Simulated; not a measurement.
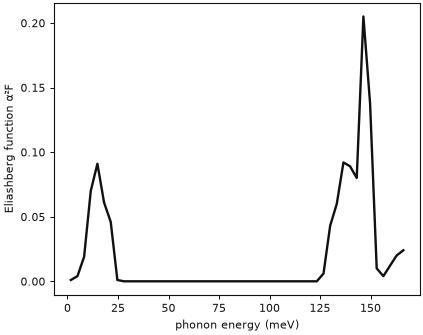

The picture above shows the Eliashberg function α²F against phonon energy for HfH₂, space group I4/mmm (No. 139) (cell built by us, not taken from a database).

Structure:
```yaml
crystal:
  lattice:
    - [-1.74721, 1.74721, 2.14954]
    - [1.74721, -1.74721, 2.14954]
    - [1.74721, 1.74721, -2.14954]
  atoms:
    - { symbol: Hf, position: [0.00000, 0.00000, 0.00000] }
    - { symbol: H, position: [0.75000, 0.25000, 0.50000] }
    - { symbol: H, position: [0.25000, 0.75000, 0.50000] }
```

Calculation: plane-wave density functional theory, PAW datasets, Methfessel-Paxton smearing 0.2 eV: Eliashberg function alpha2F from a displaced supercell, averaged over each step of the axis. Level: PBE, no spin polarisation.

- PAW set: soft_2
- wave cutoff: 420 eV
- k mesh: 14×14×14
- supercell: (2, 2, 2)
- fine mesh: 28×28×28

> Where are the peaks of the Eliashberg function, and where does it end?

The strongest peak lies near 146 meV, with others near 15 and 137 meV; the spectrum ends near 168 meV.

Caveats: no spin-orbit coupling, which matters for these elements; not converged in the fine mesh; small supercell, couplings not converged in it.

Timing: the PBE phonon run behind this took 4.3 min of wall time on 8 threads of Arm Neoverse V2, with a peak memory of 3.7 GiB. Launch command: `dft run input.yaml --threads 8 --pin off --max-ram 15360MiB --backend cpu --events-out ev --progress --plain --runs-dir out`. The host was shared, so the time is rough. The program was a development build.
